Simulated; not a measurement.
Consider CdSe2.

The calculation's input:

```
crystal:
  lattice:
    - [3.340738277, 1.9287761435, 3.6649365482]
    - [-3.340738277, 1.9287761435, 3.6649365482]
    - [0.0, -3.857552287, 3.6649365482]
  atoms:
    - { symbol: Cd, position: [0.3358114366, 0.3358114366, 0.3358114366] }
    - { symbol: Cd, position: [0.6641885634, 0.6641885634, 0.6641885634] }
    - { symbol: Se, position: [0.8441148026, 0.1558851974, 0.5] }
    - { symbol: Se, position: [0.5, 0.8441148026, 0.1558851974] }
    - { symbol: Se, position: [0.1558851974, 0.5, 0.8441148026] }
    - { symbol: Se, position: [0.0, 0.0, 0.0] }
basis:
  ecutwfc: 420
kpoints:
  mp_grid: { grid: [6, 6, 6] }
hamiltonian:
  xc: pbe
scf:
  occupations: { method: gaussian, width: 0.01 }
output:
  forces: true
  stress: true
  eigenvalues: true
  write_density: true
  write_potential: true
  elf: true
  volumetric_format: npy
relax:
  adjacent_minimum: "off"
  f_tol: 0.01
  max_steps: 80
  cell: { stress_tol: 0.05 }
```

Launched as:

```sh
dft run input.yaml --threads 1 --pin off --max-ram 2560MiB --backend cpu --events-out ev --progress --plain --runs-dir out
```

Below, planes, directions and counts refer to the conventional cell (a = 6.69 Å, b = 6.69 Å, c = 10.98 Å, α = 90.00°, β = 90.00°, γ = 120.00°).

The fields are those of the run's last geometry, not of the input's.

Space group R32; a structure generated by program, which may or may not match a known phase.

The calculation used DFT PBE, scalar-relativistic, plane waves, PAW.

### Predict the valence pseudo-density and electron localisation function between the atoms.

Cd–Se (2.88 Å): the density is about 0.25 e/Å³ at the midpoint; the ELF is about 0.35 at the midpoint and 0.15 at its lowest between the atoms.

### Does the calculation give a band gap?

It has no gap at the Fermi level in this calculation.

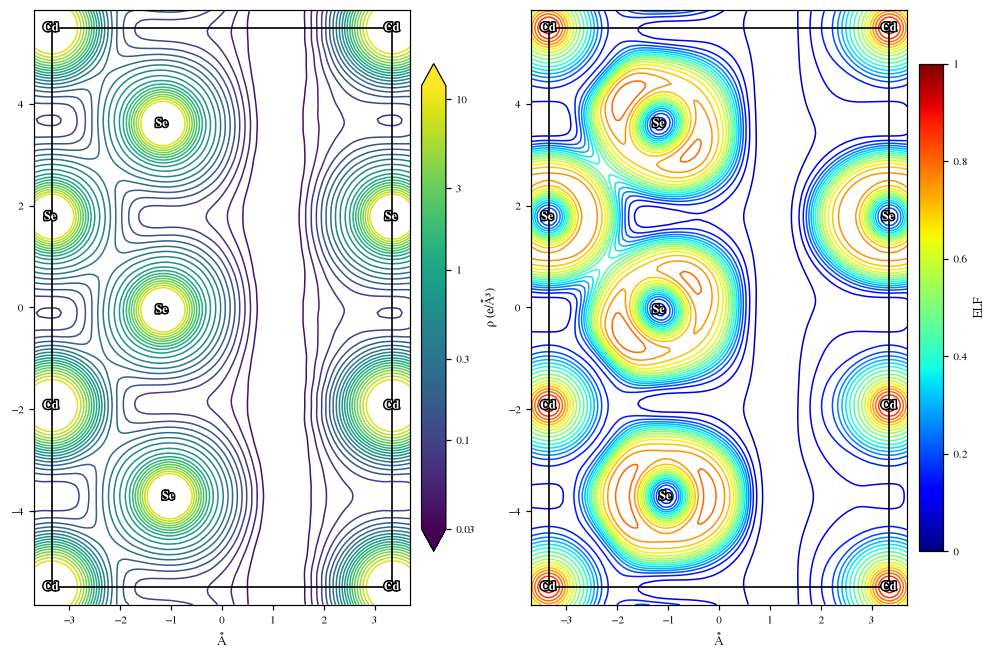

Computed valence pseudo-density and electron localisation function on the (100) plane of the conventional cell, in this order. 

Time and hardware: the PBE cell relaxation behind this (6 atoms in its input) took 4 min of wall time on one thread of Intel Xeon at 2.5 GHz (Skylake/Cascade Lake), with a peak memory of 0.53 GiB. The host was shared, so the time is rough. The program was a development build.
